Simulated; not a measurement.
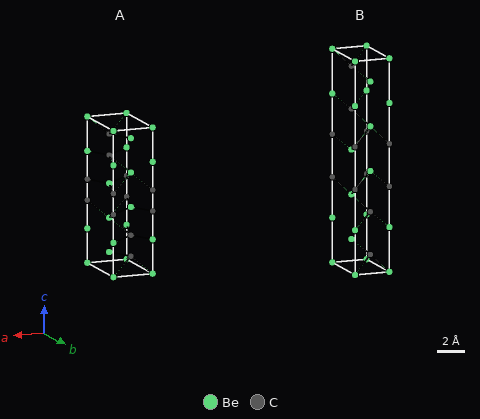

Two geometries of crystalline Be3C2 (built on the tetradymite_166 type) (coarse preliminary run), drawn at one scale. One is the start of a relaxation, the other its converged end. The picture is a ball-and-stick view of the conventional cell (3 times the calculation's cell), seen from a free direction. Lengths and directions refer to the drawn axes.

Computed with DFT r2SCAN, scalar-relativistic, plane waves, PAW. (plane-wave cutoff 500 eV; k-point mesh 6 × 6 × 6; occupations gaussian; smearing width 0.1 eV; no spin polarisation; cell and atoms relaxed; force threshold 0.04 eV/Å; at most 70 steps)

**Which one is relaxed?**

Structure A is the relaxed one. Case: tetradymite type (R-3m, No. 166). Over 14 accepted moves (19 points after the start) the energy falls by 628 meV per atom. The largest force component goes from 2.7 to 0.0017 eV/Å. The pressure goes from −2.63 to 0.04 GPa. The line search rejected the trial steps at points 10, 12, 17 of the run, counted from 0. The SCF was repeated twice at an unchanged geometry on a basis and grid sized afresh for the cell, which shifted the energy by 1.0 meV per atom at most. The largest moves relative to the cell, 0.36 Å, are those of C atoms. By element the largest moves are C 0.36 Å, Be 0.32 Å. The drawn cell changes as follows: a = b 2.675 → 3.064 Å (+14.5 %), c 18.601 → 12.737 Å (−31.5 %); the volume changes by −10.2 %. Near-neighbour distances that change, for instance: C–C 3.720 → 1.829 Å, Be–C 1.981 → 2.142 Å, Be–C 1.875 → 1.769 Å. Bond angles that change, for instance: Be–C–Be 91.0° → 119.9°, C–Be–C 91.0° → 119.9°, Be–C–Be 175.8° → 147.1°. The space group stays R-3m (No. 166).

The r2SCAN cell relaxation behind this (5 atoms in its input) took 59 s on one thread of Arm Neoverse V2, with a peak memory of 0.39 GiB. The command was `dft run input.yaml --threads 1 --pin off --max-ram 2560MiB --backend cpu --events-out ev --progress --plain --runs-dir out`. The host was shared with other jobs. The program was a development build.
